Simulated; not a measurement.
# Energy of Mn along an even scaling of the cell

System: Mn (Pm-3m, 1 atom in the cell).
Method: DFT, LDA (PW92), plane waves (420 eV) with PAW, scalar-relativistic, spin-polarised.

The 6 runs differ only in the geometry, by an even scaling of the cell at fixed fractional positions.

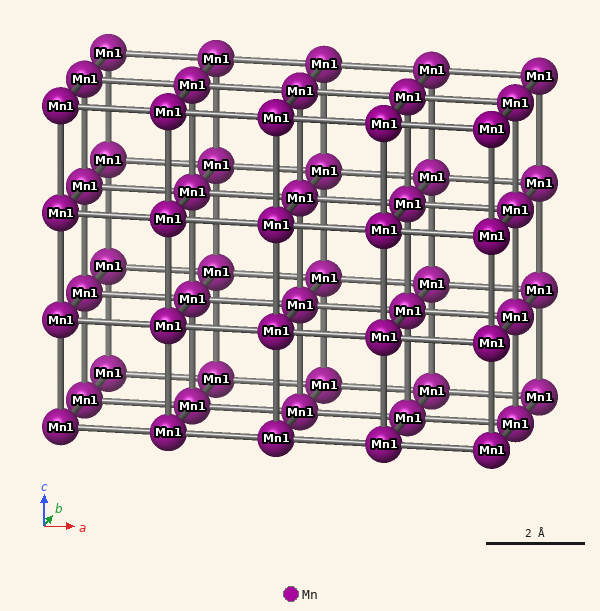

Figure 1. The structure of run 4 (ball-and-stick view of the cell of the calculation, repeated 4 × 2 × 3, seen slightly off an axis; atoms are numbered from 1 in the order of the input).

### Input of run 4
```yaml
crystal:
  lattice:
    - [2.2579770578, 0.0, 0.0]
    - [0.0, 2.2579770578, 0.0]
    - [0.0, 0.0, 2.2579770578]
  atoms:
    - { symbol: Mn, position: [0.0, 0.0, 0.0], spin: 3.0 }
hamiltonian:
  xc: lda
  pseudopotentials:
    kind: paw
    paw:
      Mn: "pseudopotentials/Mn.paw"
basis:
  ecutwfc: 420
  fft_grid_basis: typed
kpoints:
  mp_grid: { grid: [16, 16, 16], shift: [0, 0, 0] }
magnetization:
  spin_polarized: true
scf:
  occupations: { method: fermi_dirac, width: 0.05 }
  lower_state_search: "off"
output:
  stress: true
```

Lattice vectors (Å) and fractional positions of run 4:
```
   2.257977    0.000000    0.000000
   0.000000    2.257977    0.000000
   0.000000    0.000000    2.257977
Mn  0.000000  0.000000  0.000000
```

Run 2 differs from it as follows:
```diff
-    - [2.2579770578, 0.0, 0.0]
-    - [0.0, 2.2579770578, 0.0]
-    - [0.0, 0.0, 2.2579770578]
+    - [2.167559466, 0.0, 0.0]
+    - [0.0, 2.167559466, 0.0]
+    - [0.0, 0.0, 2.167559466]
```

### Results, with one run withheld

| run | volume per atom (Å³) | free energy per atom, from the lowest run given (meV) | pressure (GPa) |
| --- | --- | --- | --- |
| 1 | 9.741 | 142.91 | 42.30 |
| 2 | 10.184 | ? | ? |
| 3 | 10.627 | 1.31 | 11.15 |
| 4 | 11.512 | 0.00 | −9.24 |
| 5 | 11.955 | 36.11 | −16.63 |
| 6 | 12.398 | 90.00 | −22.12 |

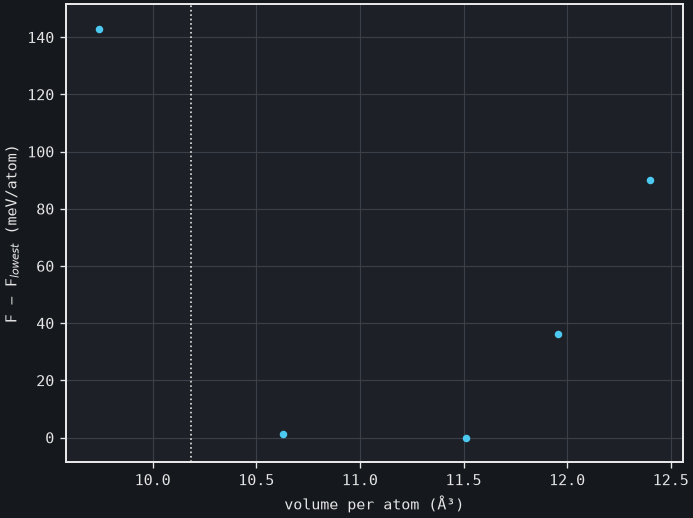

Figure 2. Free energy per atom of the runs given; the dotted line marks run 2.

What should run 2 give?

A cubic polynomial in V^(−2/3) (the Birch–Murnaghan form), fitted to the 5 runs given, misses them by at most 0.12 meV per atom. With x = V^(−2/3) − 0.20004 Å⁻², it reads F = −12.338 − 1322.4 x + 4.8085e+05 x² + 4.6408e+05 x³ (meV per atom). At run 2 it gives 50.50 meV per atom, and the run itself gives 50.68. The slope of the fit gives a pressure −dF/dV of 25.04 GPa there, and the run prints 25.07 GPa. The fit has its minimum at 11.063 Å³ per atom, where V d²F/dV² gives 252 GPa: the bulk modulus at this level, since symmetry fixes the shape and the positions.

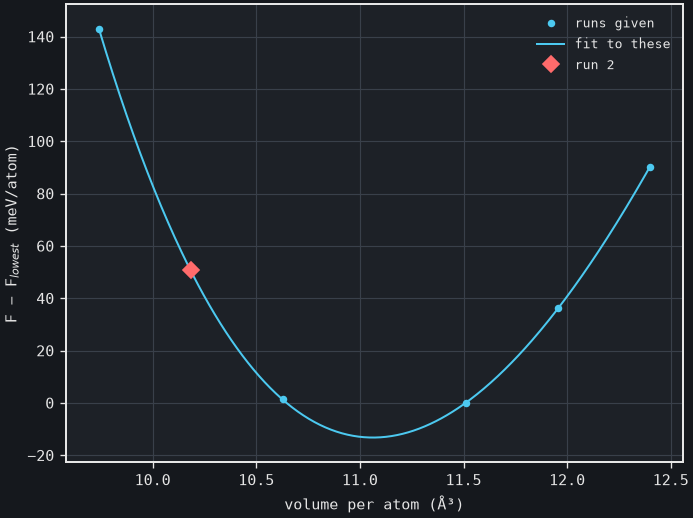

Figure 3. The fit and the withheld run.

### Output, shortened to warnings, some set-up lines, iterations and results (run 2)
```
Warning: [file] the record states the generating functional pbe (its physics header spells it `PBE`), which answers neither for hamiltonian.xc's functional nor for the lda family's — results may be inconsistent (PPs are generated against a specific XC)
WARN: the starting moments were not kept: the SCF closed with an absolute magnetisation of 7.1e-6 μB, where they sum to 3 μB in size (1 site). That is at most 0.1 of that sum. Measured as dr2_m measures the in/out step, that magnetisation stands 7.3e-11 eV from none, at or under the dr2_threshold of 1.0e-7 eV: it is no larger than a step whose dr2_m would equal this threshold. The system may hold …
Basis set: ecut = 420 eV, 203 PW (Γ)
Symmetry: 48 space group operations
k-points: 165 of 4096
Initial density: superposition of atomic densities (chi_scale 0.1, normalization cell)
[...]
SCF iter   1: F=—  HF=-3839.687297 eV  |F-HF|=—  |Δ(HF+E_count)|=         —  Δρ=1.65e-1 (↑1.65e-1 ↓1.24e-1)  dr2=2.06e-1  dr2_m=1.88e0  M=1.563 μB ∫|m|=1.574 μB  β_m=0.30  …
SCF iter   2: F=—  HF=-3839.838703 eV  |F-HF|=—  |Δ(HF+E_count)|=   1.51e-1  Δρ=1.24e-1 (↑1.24e-1 ↓1.06e-1)  dr2=6.55e-2  dr2_m=1.20e0  M=1.432 μB ∫|m|=1.444 μB  β_m=0.60  …
SCF iter   3: F=—  HF=-3840.334274 eV  |F-HF|=—  |Δ(HF+E_count)|=   4.96e-1  Δρ=8.98e-2 (↑8.98e-2 ↓2.82e-2)  dr2=3.14e-1  dr2_m=3.01e-1  M=0.715 μB ∫|m|=0.731 μB  β_m=0.52  …
SCF iter   4: F=—  HF=-3840.312168 eV  |F-HF|=—  |Δ(HF+E_count)|=   2.21e-2  Δρ=2.67e-2 (↑1.59e-2 ↓2.67e-2)  dr2=5.06e-3  dr2_m=4.11e-2  M=0.440 μB ∫|m|=0.459 μB  β_m=0.76  …
SCF iter   5: F=—  HF=-3840.331106 eV  |F-HF|=—  |Δ(HF+E_count)|=   1.89e-2  Δρ=1.03e-2 (↑1.03e-2 ↓1.03e-2)  dr2=9.38e-4  dr2_m=9.36e-3  M=0.240 μB ∫|m|=0.250 μB  β_m=0.88  …
SCF iter   6: F=—  HF=-3840.339514 eV  |F-HF|=—  |Δ(HF+E_count)|=   8.41e-3  Δρ=4.52e-3 (↑4.52e-3 ↓1.95e-3)  dr2=5.07e-4  dr2_m=9.41e-4  M=0.077 μB ∫|m|=0.079 μB  β_m=0.94  …
SCF iter   7: F=—  HF=-3840.340120 eV  |F-HF|=—  |Δ(HF+E_count)|=   6.06e-4  Δρ=6.43e-4 (↑5.00e-4 ↓6.43e-4)  dr2=2.08e-6  dr2_m=2.92e-5  M=0.013 μB ∫|m|=0.013 μB  β_m=0.95  …
SCF iter   8: F=—  HF=-3840.340136 eV  |F-HF|=—  |Δ(HF+E_count)|=   1.65e-5  Δρ=1.23e-4 (↑1.23e-4 ↓1.13e-4)  dr2=3.73e-8  dr2_m=1.29e-6  M=0.003 μB ∫|m|=0.003 μB  β_m=0.98  …
SCF iter   9: F=-3840.340137 eV  HF=-3840.340137 eV  |F-HF|=7.03e-9  |Δ(HF+E_count)|=   9.55e-7  Δρ=1.74e-5 (↑6.58e-6 ↓1.74e-5)  dr2=7.55e-9  dr2_m=1.24e-8  M=-0.000 μB …
SCF iter  10: F=-3840.340137 eV  HF=-3840.340137 eV  |F-HF|=9.55e-12  |Δ(HF+E_count)|=   5.66e-9  Δρ=5.32e-7 (↑5.32e-7 ↓3.86e-7)  dr2=1.21e-11  dr2_m=1.16e-11  M=0.000 μB …
SCF 1 converged in 10 iterations: F = -3840.340137 eV  dr2 = 1.21e-11
SCF converged after 10 iterations
Magnetization: 0.0000 μB (7.5000 up, 7.5000 down)
Absolute magnetization: 0.0000 μB (∫|ρ↑−ρ↓|, with the PAW one-centre terms)
Spin contamination: 0.0000 ħ² per cell (⟨S²⟩ above its minimum at these occupations)
Per-site moments (μB) at R_I (Å): [(6.585434615119837e-6, 0.8941182797250001)]
Free energy (F): -3840.340137 eV
Harris-Foulkes:  -3840.340137 eV  (|F-HF|=9.55e-12)
Internal energy: -3840.327200 eV  (E = F + TS)
E sigma→0 (E₀):  -3840.333668 eV
Entropy (-TS):   -0.012938 eV (-12.938 meV/atom)
Fermi energy:    21.658228 eV
--- Per-component energies (eV) ---
  E_band       = -139.310386
  E_kinetic    = 315.187982
  E_local      = -1593.023972  (includes V_loc(G=0)·N_el)
  E_nonlocal   = 245.121947
  E_hartree    = 670.888230
  E_xc         = -116.223766
  E_vxc        = -149.643567  (∫ρ·V_xc dr)
  E_paw        = -1242.162068  (= ΣΔE_a)
  E_vpaw       = -298.729379  (= ΣTr[D̂ρ^β])
  E_aug_tail   = -0.000010  (compensation charges beyond the density's cutoff)
  E_ewald      = -2120.499496
  E_core_change = 0.383953  (= ΣΔE_core)
  E_smearing   = -0.012938  (= −TS)
  E_closure    = 0.000000  (closes the sum)
  Σ components = -3840.340137   (vs F -3840.340137, Δ=0.00e0)
--- Stress (GPa, compression-positive) ---
       25.068359       0.000000       0.000000
        0.000000      25.068359       0.000000
        0.000000      -0.000000      25.068359
  P = ⅓ Tr σ = 25.0684 GPa (250.684 kbar)
```

The program warns: the PAW datasets were made with another functional; starting moments were lost or changed.

Run times: 6 timed runs behind this took 2.5 to 3.8 s of wall time each (median 2.7 s), on 2 threads of Arm Neoverse V1. The hosts were shared, so the times are rough. The program was a development build.
